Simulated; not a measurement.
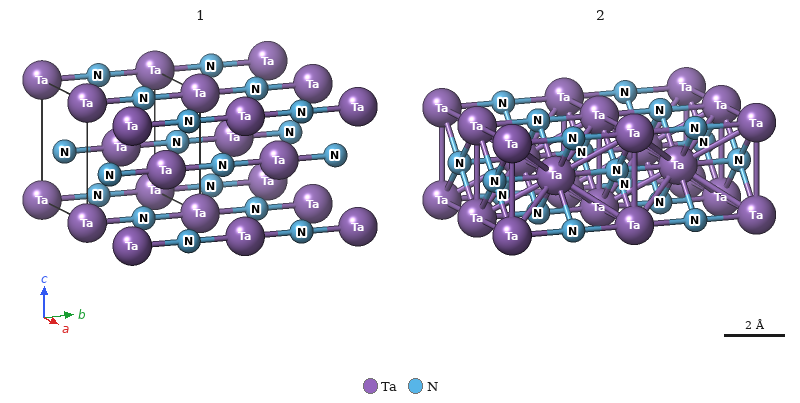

Two geometries of solid TaN (a generated structure, set up in Immm) (coarse preliminary run), drawn at one scale. One is the start of a relaxation, the other its converged end. Style: ball-and-stick. Shown: the conventional cell (2 times the calculation's cell), repeated 2 × 2 × 1 with one cell outlined, slightly off an axis. Lengths and directions refer to the drawn axes.

Computed with DFT PBE, scalar-relativistic, plane waves, PAW. Set-up: plane-wave cutoff 420 eV; k-point mesh 6 × 6 × 6; occupations gaussian; smearing width 0.1 eV; no spin polarisation; cell and atoms relaxed; force threshold 0.04 eV/Å; at most 70 steps.

Which geometry has the lower energy?

Answer. Structure 2 is the relaxed one. Over 8 accepted moves (10 points after the start) the energy falls by 1262 meV per atom. All forces vanish by symmetry, so only the cell relaxes. Pressure: −23.07 GPa at the start and 0.12 GPa at the end. At 2 points the geometry stayed and the basis and grid were re-selected for the new cell (energy shift of 0.8 meV per atom at most each time). The atoms keep their places relative to the cell (all moves are under 0.005 Å). The volume changes by −35.4 %, with a 3.984 → 3.094 Å (−22.3 %), b 4.081 → 4.418 Å (+8.3 %), c 4.106 → 3.156 Å (−23.1 %). Among the contacts that change: Ta–Ta 4.106 → 3.156 Å, Ta–Ta 3.984 → 3.094 Å, N–Ta 2.861 → 2.210 Å, Ta–Ta 3.514 → 3.124 Å. New near contacts form, among them: N–Ta (2.86 → 2.21 Å). The space group, which depends on the tolerance, stays Immm (No. 71). The run took 18 s on 1 thread of Arm Neoverse V1, with other jobs on the host, peak memory 0.3 GiB.
